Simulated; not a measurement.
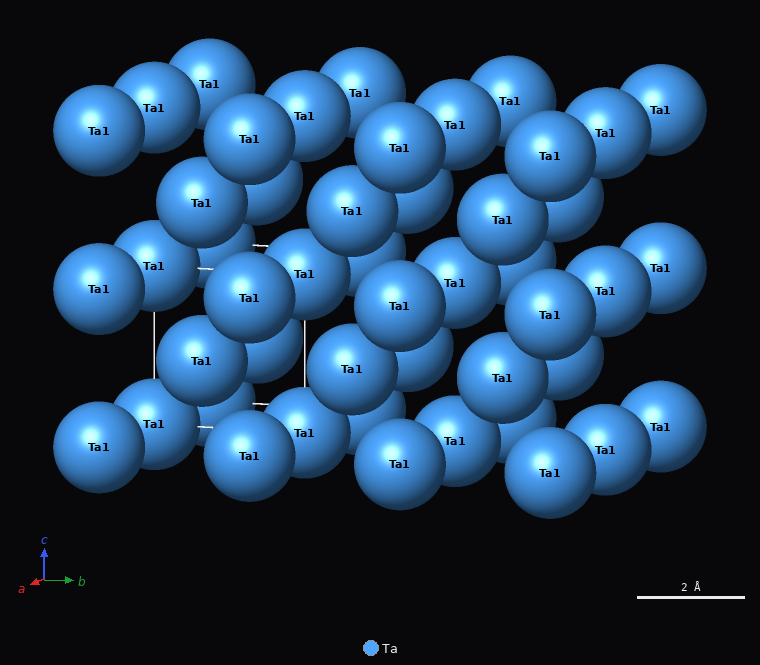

**Figure 1.** The starting structure (spheres-only view of the cell 2 times as large as that of the calculation, set on its symmetry axes, repeated 2 × 3 × 2, seen slightly off an axis; atoms are numbered from 1 in the order of the input).

**Run report: Ta, geometry relaxation**

System: Ta (Im-3m, 1 atom in the cell).
Method: DFT, PBE, PAW with the program's default frozen-core files, scalar-relativistic, no spin polarisation.

The structure was built on a prototype by a generator; it need not be a known phase. Its volume is 0.71 times that of the source entry. It belongs to a series of runs on one base structure; here: bcc relaxed under pressure, PAW files. Figures and captions count atoms from 1; the log counts them from 0 in places.

## What the program printed
```
Engine: dft, x86_64-unknown-linux-gnu
Pseudopotentials: kind: paw
Pseudopotential: Ta, paw, valence charge 13, recommended cutoff 420 eV (normal), Ta.paw
Functional definition: PBE
  parameter kappa = 0.804
  parameter beta = 0.06672455060314922
  exchange = pbe_x(kappa = kappa, mu = beta*pi^2/3)
  correlation = pbe_c(beta = beta)
Crystal: 1 atoms, lattice volume = 13.477 Å³
Basis set: ecut = 420 eV, 249 PW (Γ), exchange–correlation on 36×36×36 points (8 copies of the dense FFT grid, shifted against one another)
Bands: 11, of which v1, the nominal top of the filled ones, is band 7 counted from 1 (6 counted from 0)
Symmetry: 48 space group operations
Space group: Im-3m (ITA 229), of the structure as read, at distance tolerance 2.4e-5 Å
k-points: 195 of 5832
Non-local potential: Ta, projectors of the file, l = 0: 3, l = 1: 2, l = 2: 2, l = 3: 1
PAW form: soft (Blöchl's): semilocal exchange-correlation on the pseudo side does not see the compensation charge
PAW one-centre angular grid: Ta, 590 points (default); XC on 64 Gauss nodes
Initial density: superposition of atomic densities (neutral atoms: chi_scale 0, normalization atom), corrected by the library's trained network
Initial wavefunctions: pseudopotential atomic-orbital guess
Functional: x = pbe(κ = 0.804, μ = 0.2195149727645171), c = pbe(β = 0.06672455060314922)
SCF iter   1: F=—  HF=-9931.034589 eV  |F-HF|=—  |Δ(HF+E_count)|=         —  Δρ=7.68e-3  dr2=6.91e-3  ethr=1.77e-3  ⟨swp⟩=5.2  Hψ=12122  notcnv=0
preconditioner: auto → none  [metal: Δε(μ)=0.016 eV  Ē_g=10.951 eV  σ=0.100 eV  W_gap=0.04  n_scr=0 (ndim 8)  ℏωp=22.6 eV  f_vac=0.000  D(μ)=1.07/eV (n_scr^D=12)]
SCF iter   2: F=—  HF=-9931.031294 eV  |F-HF|=—  |Δ(HF+E_count)|=   3.30e-3  Δρ=2.60e-3  dr2=5.26e-4  ethr=5.31e-5  ⟨swp⟩=1.6  Hψ=4401  notcnv=0
SCF iter   3: F=—  HF=-9931.031185 eV  |F-HF|=—  |Δ(HF+E_count)|=   1.09e-4  Δρ=5.74e-4  dr2=1.32e-5  ethr=4.05e-6  ⟨swp⟩=2.7  Hψ=3126  notcnv=0
SCF iter   4: F=—  HF=-9931.031189 eV  |F-HF|=—  |Δ(HF+E_count)|=   3.61e-6  Δρ=1.90e-5  dr2=1.48e-8  ethr=1.02e-7  ⟨swp⟩=1.1  Hψ=2149  notcnv=0
iter 5 did not close the SCF: its close was put off for the readings that it lacked (scf_convergence_deferred on its scf_iter line)
SCF iter   5: F=-9931.031189 eV  HF=-9931.031189 eV  |F-HF|=1.40e-10  |Δ(HF+E_count)|=   2.57e-8  Δρ=4.38e-6  dr2=5.64e-10  ethr=1.14e-10  ⟨swp⟩=2.1  Hψ=3441  notcnv=0
SCF iter   6: F=-9931.031189 eV  HF=-9931.031189 eV  |F-HF|=7.28e-12  |Δ(HF+E_count)|=  1.82e-10  Δρ=8.27e-7  dr2=2.89e-11  ethr=4.34e-12  ⟨swp⟩=4.6  Hψ=9648  notcnv=0
SCF 1 converged in 6 iterations: F = -9931.031189 eV  dr2 = 2.89e-11
  greatest PAW one-centre occupation: 1.000 electrons in one spin orbital (limit 2), on the Ta atom at site 0 (counted from 0), in its partial waves of l = 0
relax step   1: F+E_penalty+E_count = -9931.03118907 eV  Δ(F+E_penalty+E_count) = +0.000e0 eV  max|allowed force component| = 0.000e0 eV/Å  Δτ_max = 0.0000 Å  P = +104.926 GPa  Ω = 13.477 Å³  (6 SCF iters, dr2 threshold 1.00e-7 eV, accepted)
Crystal: 1 atoms, lattice volume = 12.309 Å³
Basis set: ecut = 420 eV, 225 PW (Γ), exchange–correlation on 36×36×36 points (8 copies of the dense FFT grid, shifted against one another)
Initial density: handed on by an earlier stage of this run
Initial wavefunctions: those handed on with the density
iter 1 solved again at ethr=1.00e-5 eV; its pass at ethr=3.10e-3 eV (dr2=1.30e-3 eV) is discarded
SCF iter   1: F=—  HF=-9930.078328 eV  |F-HF|=—  |Δ(HF+E_count)|=         —  Δρ=4.49e-3  dr2=1.31e-3  ethr=1.00e-5  ⟨swp⟩=1.7  Hψ=16270  notcnv=0
preconditioner: auto → none  [metal: Δε(μ)=0.043 eV  Ē_g=11.907 eV  σ=0.100 eV  W_gap=0.11  n_scr=0 (ndim 8)  ℏωp=23.7 eV  f_vac=0.000  D(μ)=0.89/eV (n_scr^D=12)]
SCF iter   2: F=—  HF=-9930.079484 eV  |F-HF|=—  |Δ(HF+E_count)|=   1.16e-3  Δρ=2.00e-3  dr2=2.07e-4  ethr=1.00e-5  ⟨swp⟩=2.0  Hψ=2527  notcnv=0
SCF iter   3: F=—  HF=-9930.079954 eV  |F-HF|=—  |Δ(HF+E_count)|=   4.69e-4  Δρ=1.37e-4  dr2=1.29e-6  ethr=1.59e-6  ⟨swp⟩=2.1  Hψ=2530  notcnv=0
SCF iter   4: F=—  HF=-9930.079960 eV  |F-HF|=—  |Δ(HF+E_count)|=   6.79e-6  Δρ=2.04e-5  dr2=1.35e-8  ethr=7.69e-10  ⟨swp⟩=10.0  Hψ=15031  notcnv=0
SCF iter   5: F=-9930.079960 eV  HF=-9930.079960 eV  |F-HF|=0.00e0  |Δ(HF+E_count)|=   1.22e-8  Δρ=8.21e-7  dr2=2.16e-11  ethr=1.04e-10  ⟨swp⟩=5.0  Hψ=10502  notcnv=0
SCF 2 converged in 5 iterations: F = -9930.079960 eV  dr2 = 2.16e-11
relax step   2: F+E_penalty+E_count = -9930.07996031 eV  Δ(F+E_penalty+E_count) = +9.512e-1 eV  max|allowed force component| = 0.000e0 eV/Å  Δτ_max = 0.0000 Å  P = +159.589 GPa  Ω = 12.309 Å³  energy of the carried Pulay correction = +8.386e-4 eV  (5 SCF iters, dr2 threshold 1.00e-7 eV, rejected (line search))
Crystal: 1 atoms, lattice volume = 13.133 Å³
iter 1 solved again at ethr=6.10e-6 eV; its pass at ethr=3.10e-3 eV (dr2=7.93e-4 eV) is discarded
SCF iter   1: F=—  HF=-9930.790646 eV  |F-HF|=—  |Δ(HF+E_count)|=         —  Δρ=3.27e-3  dr2=7.64e-4  ethr=6.10e-6  ⟨swp⟩=2.0  Hψ=15468  notcnv=0
preconditioner: auto → none  [metal: Δε(μ)=0.017 eV  Ē_g=11.246 eV  σ=0.100 eV  W_gap=0.04  n_scr=0 (ndim 8)  ℏωp=22.9 eV  f_vac=0.000  D(μ)=1.06/eV (n_scr^D=12)]
SCF iter   2: F=—  HF=-9930.791272 eV  |F-HF|=—  |Δ(HF+E_count)|=   6.26e-4  Δρ=1.47e-3  dr2=1.24e-4  ethr=5.88e-6  ⟨swp⟩=2.0  Hψ=2545  notcnv=0
SCF iter   3: F=—  HF=-9930.791518 eV  |F-HF|=—  |Δ(HF+E_count)|=   2.46e-4  Δρ=1.10e-4  dr2=1.15e-6  ethr=9.55e-7  ⟨swp⟩=1.8  Hψ=2528  notcnv=0
SCF iter   4: F=—  HF=-9930.791525 eV  |F-HF|=—  |Δ(HF+E_count)|=   6.65e-6  Δρ=1.62e-5  dr2=9.44e-9  ethr=8.85e-9  ⟨swp⟩=2.3  Hψ=3175  notcnv=0
SCF iter   5: F=—  HF=-9930.791525 eV  |F-HF|=—  |Δ(HF+E_count)|=   1.52e-8  Δρ=8.27e-7  dr2=2.42e-11  ethr=7.26e-11  ⟨swp⟩=2.5  Hψ=3395  notcnv=0
SCF iter   6: F=-9930.791525 eV  HF=-9930.791525 eV  |F-HF|=0.00e0  |Δ(HF+E_count)|=  1.09e-11  Δρ=8.87e-8  dr2=2.45e-13  ethr=1.00e-12  ⟨swp⟩=5.5  Hψ=8105  notcnv=0
SCF 3 converged in 6 iterations: F = -9930.791525 eV  dr2 = 2.45e-13
relax step   3: F+E_penalty+E_count = -9930.79152489 eV  Δ(F+E_penalty+E_count) = +2.397e-1 eV  max|allowed force component| = 0.000e0 eV/Å  Δτ_max = 0.0000 Å  P = +119.064 GPa  Ω = 13.133 Å³  energy of the carried Pulay correction = +2.391e-4 eV  (6 SCF iters, accepted)
Crystal: 1 atoms, lattice volume = 13.111 Å³
iter 1 solved again at ethr=6.14e-9 eV; its pass at ethr=3.10e-3 eV (dr2=7.98e-7 eV) is discarded
SCF iter   1: F=—  HF=-9930.775035 eV  |F-HF|=—  |Δ(HF+E_count)|=         —  Δρ=8.25e-5  dr2=4.95e-7  ethr=6.14e-9  ⟨swp⟩=2.3  Hψ=14507  notcnv=0
preconditioner: auto → none  [metal: Δε(μ)=0.010 eV  Ē_g=11.256 eV  σ=0.100 eV  W_gap=0.02  n_scr=0 (ndim 8)  ℏωp=22.9 eV  f_vac=0.000  D(μ)=1.06/eV (n_scr^D=12)]
SCF iter   2: F=-9930.775036 eV  HF=-9930.775036 eV  |F-HF|=1.46e-7  |Δ(HF+E_count)|=   1.45e-6  Δρ=3.69e-5  dr2=8.02e-8  ethr=7.69e-10  ⟨swp⟩=6.1  Hψ=11327  notcnv=0
SCF 4 converged in 2 iterations: F = -9930.775036 eV  dr2 = 8.02e-8
relax step   4: F+E_penalty+E_count = -9930.77503641 eV  Δ(F+E_penalty+E_count) = +1.649e-2 eV  max|allowed force component| = 0.000e0 eV/Å  Δτ_max = 0.0000 Å  P = +120.026 GPa  Ω = 13.111 Å³  energy of the carried Pulay correction = +2.547e-4 eV  (2 SCF iters, dr2 threshold 1.00e-7 eV, accepted)
Initial wavefunctions: pseudopotential atomic-orbital guess (no wavefunctions were taken with the density)
iter 1 solved again at ethr=1.30e-8 eV; its pass at ethr=3.10e-3 eV (dr2=1.69e-6 eV) is discarded
SCF iter   1: F=—  HF=-9930.774792 eV  |F-HF|=—  |Δ(HF+E_count)|=         —  Δρ=6.50e-5  dr2=1.11e-7  ethr=1.30e-8  ⟨swp⟩=3.4  Hψ=18355  notcnv=0
preconditioner: auto → none  [metal: Δε(μ)=0.010 eV  Ē_g=11.257 eV  σ=0.100 eV  W_gap=0.02  n_scr=0 (ndim 8)  ℏωp=22.9 eV  f_vac=0.000  D(μ)=1.06/eV (n_scr^D=12)]
SCF iter   2: F=—  HF=-9930.774794 eV  |F-HF|=—  |Δ(HF+E_count)|=   1.27e-6  Δρ=3.26e-5  dr2=2.37e-8  ethr=8.58e-10  ⟨swp⟩=1.6  Hψ=2455  notcnv=0
SCF iter   3: F=—  HF=-9930.774794 eV  |F-HF|=—  |Δ(HF+E_count)|=   6.33e-8  Δρ=2.14e-6  dr2=2.22e-10  ethr=1.82e-10  ⟨swp⟩=2.3  Hψ=3347  notcnv=0
SCF iter   4: F=-9930.774794 eV  HF=-9930.774794 eV  |F-HF|=0.00e0  |Δ(HF+E_count)|=  1.82e-10  Δρ=3.83e-7  dr2=5.26e-12  ethr=1.00e-12  ⟨swp⟩=6.6  Hψ=9943  notcnv=0
SCF 5 converged in 4 iterations: F = -9930.774794 eV  dr2 = 5.26e-12
relax step   5: F+E_penalty+E_count = -9930.77479378 eV  Δ(F+E_penalty+E_count) = +2.426e-4 eV  max|allowed force component| = 0.000e0 eV/Å  Δτ_max = 0.0000 Å  P = +120.006 GPa  Ω = 13.111 Å³  stress off target by 5.91e-3 GPa  SCF on the basis re-selected at this cell (its energy is not comparable with the rows above)  (4 SCF iters)
```

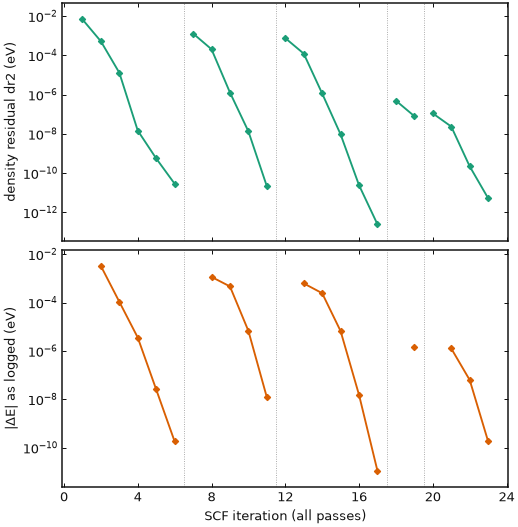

**Figure 2.** Convergence of the self-consistent field: density residual dr2 and size of the energy change against the SCF iteration. The dotted lines part the SCF passes of the relaxation: geometry steps, rejected trials and re-solves on a re-selected basis. The 5 passes take 2 to 6 iterations each, 23 in all.

```
basis re-selected at this cell: Δ(F+E_penalty+E_count) = +2.426e-4 eV, ΔP = -0.020 GPa vs the last step (what re-selecting the basis moved, of the pressure what is left beyond the Pulay correction that the steps carried, after the strain that the cell walked since its last selection, with what the two solves' SCF thresholds leave and, on support functions, any second-order correction that the steps lacked; it is no measure of the basis error at this ecutwfc). This SCF's stress stands 5.91e-3 GPa from its target on what of the cell is left free (relax.cell.stress_tol is 6.00e-2 GPa) and its largest allowed force component is 0.00e0 eV/Å (relax.f_tol is 5.00e-3 eV/Å): within both
SCF converged after 4 iterations
Free energy (F): -9930.774794 eV
Harris-Foulkes:  -9930.774794 eV  (|F-HF|=0.00e0)
Internal energy: -9930.741070 eV  (E = F + TS)
E sigma→0 (E₀):  -9930.757932 eV
Entropy (-TS):   -0.033724 eV (-33.724 meV/atom)
Fermi energy:    26.498153 eV
--- Per-component energies (eV) ---
  E_band       = -1.523771
  E_kinetic    = 381.235590
  E_local      = -361.579971  (includes V_loc(G=0)·N_el)
  E_nonlocal   = 19.912698
  E_hartree    = 142.930621
  E_xc         = -223.232590
  E_vxc        = -210.414726  (∫ρ·V_xc dr)
  E_paw        = -8399.529161  (= ΣΔE_a)
  E_vpaw       = -116.538727  (= ΣTr[D̂ρ^β])
  E_aug_tail   = 0.000130  (compensation charges beyond the density's cutoff)
  E_ewald      = -1490.478387
  E_smearing   = -0.033724  (= −TS)
  E_closure    = 0.000000  (closes the sum)
  Σ components = -9930.774794   (vs F -9930.774794, Δ=0.00e0)
--- Forces (eV/Å), atoms counted from 1 ---
  atom   1  Ta     0.00000000    -0.00000000    -0.00000000
  max |Σ_I F_I| component: 2.55e-31 eV/Å
--- Stress (GPa, compression-positive) ---
      120.005914      -0.000000       0.000000
       -0.000000     120.005914       0.000000
       -0.000000       0.000000     120.005914
  P = ⅓ Tr σ = 120.0059 GPa (1200.059 kbar)
--- Band table (eV; the first three rows and the last of 195) ---
  k-point 0: bands = ["-40.1783", "-5.3388", "-5.3388", "-5.3388", "17.5440", "26.9682", "26.9682", "26.9682", "31.4732", "31.4732", "42.2741"]
  k-point 1: bands = ["-40.1654", "-5.4491", "-5.3699", "-5.3403", "17.7560", "26.8260", "26.9327", "27.1751", "31.2095", "31.4657", "42.4773"]
  k-point 2: bands = ["-40.1282", "-5.7588", "-5.4585", "-5.3445", "18.3516", "26.4400", "26.7798", "27.7875", "30.7072", "31.4604", "43.0260"]
  k-point 194: bands = ["-39.4310", "-7.4000", "-7.4000", "-7.4000", "20.2237", "20.2237", "36.1560", "36.1560", "36.1560", "38.5388", "38.5388"]
--- Relaxed structure (4 steps of the walk, 3 accepted, 1 SCFs on fresh bases) ---
  F+E_penalty+E_count = -9930.77479378 eV   max|allowed force component| = 0.000e0 eV/Å   (the final SCF, on the basis selected at the relaxed cell)
  cell:  # Å, volume = 13.1114 Å³
    - [-1.485466102180155, 1.485466102180155, 1.485466102180155]
    - [1.485466102180155, -1.485466102180155, 1.485466102180155]
    - [1.485466102180155, 1.485466102180155, -1.485466102180155]
  atoms:
    - { symbol: Ta, position: [0.0, 0.0, 0.0] }
```

## File v_z.tsv
```
# z_ang	v_es[eV]	v_tot[eV]
# format = dft-planar-average/11
# xc	pbe
# density_cutoff_ev	1680
# datasets	Ta=:simpson_from_first_knot:soft
# lattice	-1.485466102	1.485466102	1.485466102
# lattice	1.485466102	-1.485466102	1.485466102
# lattice	1.485466102	1.485466102	-1.485466102
# sites	1
# site	73	0.000000000	0.000000000	0.000000000
0.000000	2.149181e0	-1.490535e1
0.142939	2.791178e0	-1.413991e1
0.285878	4.612016e0	-1.194835e1
0.428817	7.314972e0	-8.630589e0
0.571756	1.047969e1	-4.650570e0
0.714695	1.366585e1	-5.383458e-1
0.857634	1.652517e1	3.223113e0
1.000573	1.883453e1	6.250781e0
1.143512	2.042250e1	8.290521e0
1.286451	2.101641e1	9.041747e0
1.429390	2.042250e1	8.290521e0
1.572329	1.883453e1	6.250781e0
1.715269	1.652517e1	3.223113e0
1.858208	1.366585e1	-5.383458e-1
2.001147	1.047969e1	-4.650570e0
2.144086	7.314972e0	-8.630589e0
2.287025	4.612016e0	-1.194835e1
2.429964	2.791178e0	-1.413991e1
```

## Trajectory as extended XYZ (Å, eV, eV/Å), 5 frames, from step=1 to step=5
```
1
Lattice="-1.4991 1.4991 1.4991 1.4991 -1.4991 1.4991 1.4991 1.4991 -1.4991" Properties=species:S:1:pos:R:3:forces:R:3 step=1 energy=-9931.03119 pressure_GPa=104.93
Ta    0.0000    0.0000    0.0000    0.0000   0.0000   0.0000
1
Lattice="-1.4545 1.4545 1.4545 1.4545 -1.4545 1.4545 1.4545 1.4545 -1.4545" Properties=species:S:1:pos:R:3:forces:R:3 step=2 energy=-9930.07996 pressure_GPa=159.59 accepted=F
Ta    0.0000    0.0000    0.0000    0.0000   0.0000   0.0000
1
Lattice="-1.4863 1.4863 1.4863 1.4863 -1.4863 1.4863 1.4863 1.4863 -1.4863" Properties=species:S:1:pos:R:3:forces:R:3 step=3 energy=-9930.79153 pressure_GPa=119.06
Ta    0.0000    0.0000    0.0000    0.0000   0.0000   0.0000
1
Lattice="-1.4855 1.4855 1.4855 1.4855 -1.4855 1.4855 1.4855 1.4855 -1.4855" Properties=species:S:1:pos:R:3:forces:R:3 step=4 energy=-9930.77504 pressure_GPa=120.03
Ta    0.0000    0.0000    0.0000    0.0000   0.0000   0.0000
1
Lattice="-1.4855 1.4855 1.4855 1.4855 -1.4855 1.4855 1.4855 1.4855 -1.4855" Properties=species:S:1:pos:R:3:forces:R:3 step=5 energy=-9930.77479 pressure_GPa=120.01
Ta    0.0000    0.0000    0.0000    0.0000   0.0000   0.0000
```

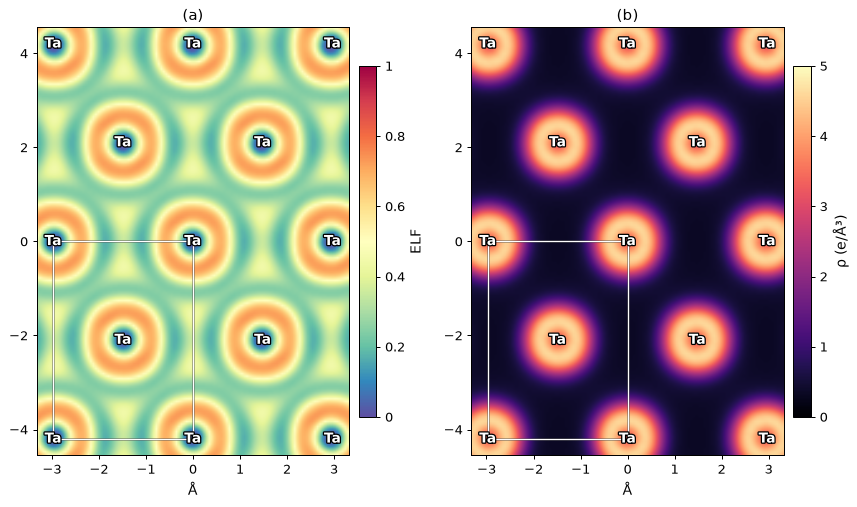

**Figure 3.** (a) electron localisation function; (b) valence pseudo-density on the (011̄) plane of the conventional cell. The section cuts through Ta sites. Ta–Ta (2.57 Å): ρ at the midpoint is about 0.47 e/Å³; the ELF is about 0.25 at the midpoint; no localised pair between them. Away from the nuclei the density in this plane falls to 0.34 e/Å³ at its lowest. The strong features right at Ta lie inside the PAW spheres (semicore, d or f shells) and say nothing about bonding. The fields are those of the smooth PAW valence density.

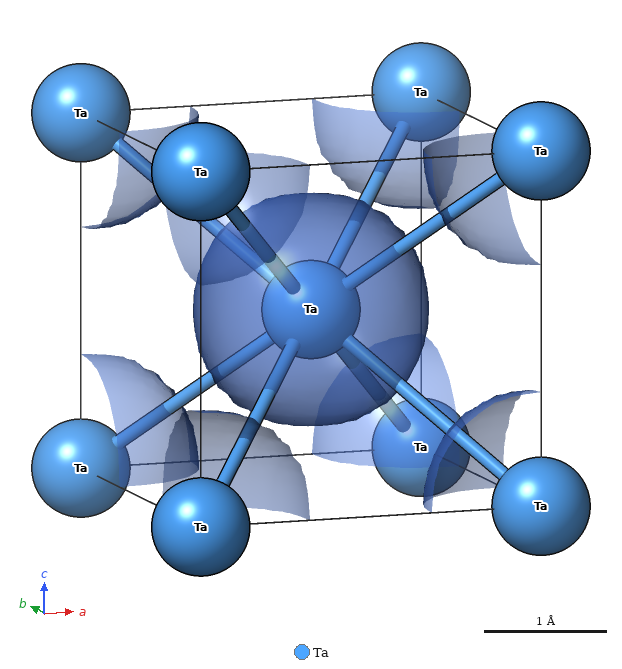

**Figure 4.** Isosurface of the valence charge density (pseudo) at 0.8 e/Å³ (blue), seen slightly off an axis. Sticks mark near contacts. The outline is the cell set on symmetry axes. At this value the density breaks into separate islands; it holds about 65 % of the electrons treated as valence (semicore included). It is pinched off along the Ta–Ta (2.57 Å) contacts. On the grid the lowest density along these lines, outside the cores, is 0.47 e/Å³ (Ta–Ta, 2.57 Å).

The run was set up as follows.

## Input
```yaml
crystal:
  lattice:
    - [-1.4991491987, 1.4991491987, 1.4991491987]
    - [1.4991491987, -1.4991491987, 1.4991491987]
    - [1.4991491987, 1.4991491987, -1.4991491987]
  atoms:
    - { symbol: Ta, position: [0.0, 0.0, 0.0] }
kpoints:
  mp_grid: { grid: [18, 18, 18] }
scf:
  occupations: { method: fermi_dirac, width: 0.1 }
hamiltonian:
  xc: pbe
  pseudopotentials: { kind: paw }
output:
  forces: true
  stress: true
  eigenvalues: true
  write_density: true
  write_potential: true
  elf: true
  volumetric_format: npy
relax:
  f_tol: 0.005
  max_steps: 40
  cell: { p_target: 120.0, stress_tol: 0.06 }
```

Command:
```bash
dft run input.yaml --threads 1 --pin off --max-ram 3584MiB --backend cpu --events-out ev --progress --plain --runs-dir out
```

## Key numbers

```csv
quantity,value
outcome,converged
space group (tolerance 0.01 Å),Im-3m (229)
electrons treated,13
free energy,−9930.7748 eV
Fermi energy,26.498 eV
pressure,120.01 GPa
final volume,13.11 Å³
largest force (length of the vector) at the end,under 0.001 eV/Å
final cell,"a = 2.573 Å, b = 2.573 Å, c = 2.573 Å, α = 109.47°, β = 109.47°, γ = 109.47°"
hardware,"1 thread of Intel Xeon (Sapphire Rapids), 64 GiB of memory available, shared host"
wall time,9 s
peak memory,0.37 GiB
```

## Notes

Spin–orbit coupling is left out, which matters for Ta. The cell was relaxed to the target pressure of the input; what is minimised is then the enthalpy E + pV.
